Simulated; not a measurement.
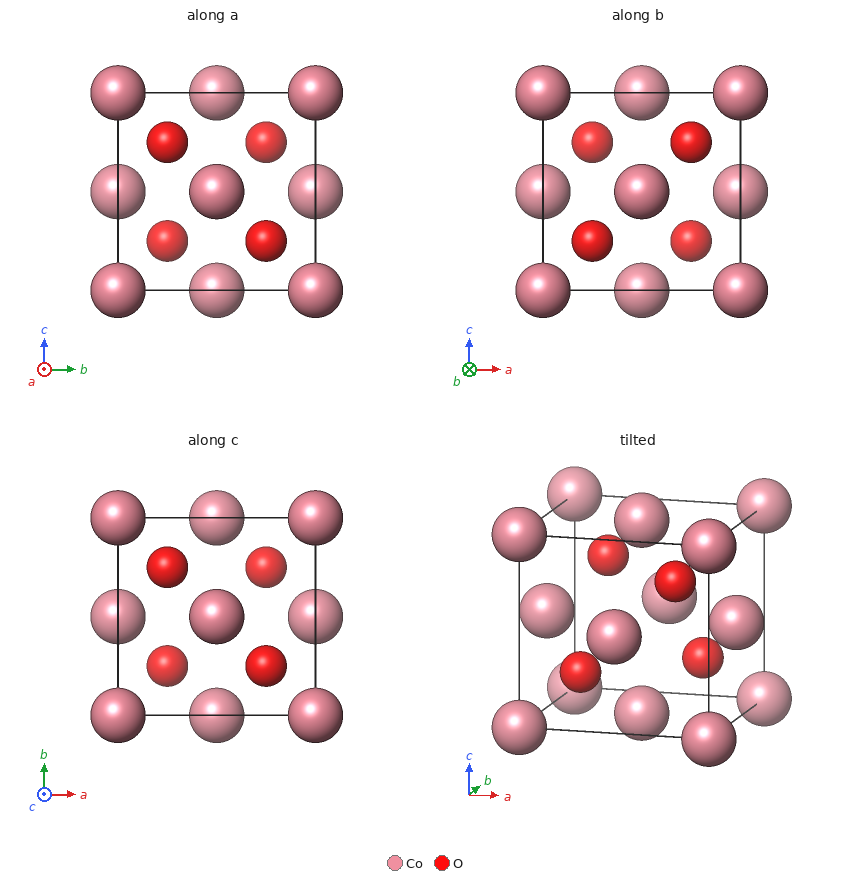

A spheres-only rendering, viewed along the a axis, along the b axis, along the c axis and slightly off an axis. The parallelepiped is the conventional unit cell.

Lattice parameters: a = 4.4146 Å, b = 4.4146 Å, c = 4.4146 Å, α = 90.000°, β = 90.000°, γ = 90.000°.

**Set out the cell and atoms as a CIF with its space group and independent sites.**

```cif
data_structure
_symmetry_space_group_name_H-M 'F -4 3 m'
_symmetry_Int_Tables_number 216
_cell_length_a 4.4146
_cell_length_b 4.4146
_cell_length_c 4.4146
_cell_angle_alpha 90.000
_cell_angle_beta 90.000
_cell_angle_gamma 90.000
_cell_volume 86.04
loop_
_atom_site_label
_atom_site_type_symbol
_atom_site_symmetry_multiplicity
_atom_site_Wyckoff_symbol
_atom_site_fract_x
_atom_site_fract_y
_atom_site_fract_z
_atom_site_occupancy
Co1 Co 4 a 0.0000 0.0000 0.0000 1
O1 O 4 c 0.2500 0.7500 0.7500 1
```

The structure is a generated cell, made by putting these elements into a known structure type (the compound may or may not exist in this form); no relaxation was done. It was the input of a calculation with the program.

At this level of theory the cell isn't at rest (compressed, at 11 GPa), so its distances can differ from those at equilibrium, the more so the softer the solid.

Cost: the run behind this (4 atoms in its input) took 2.8 min (wall time) on one thread (processor not recorded). The program was a development build.
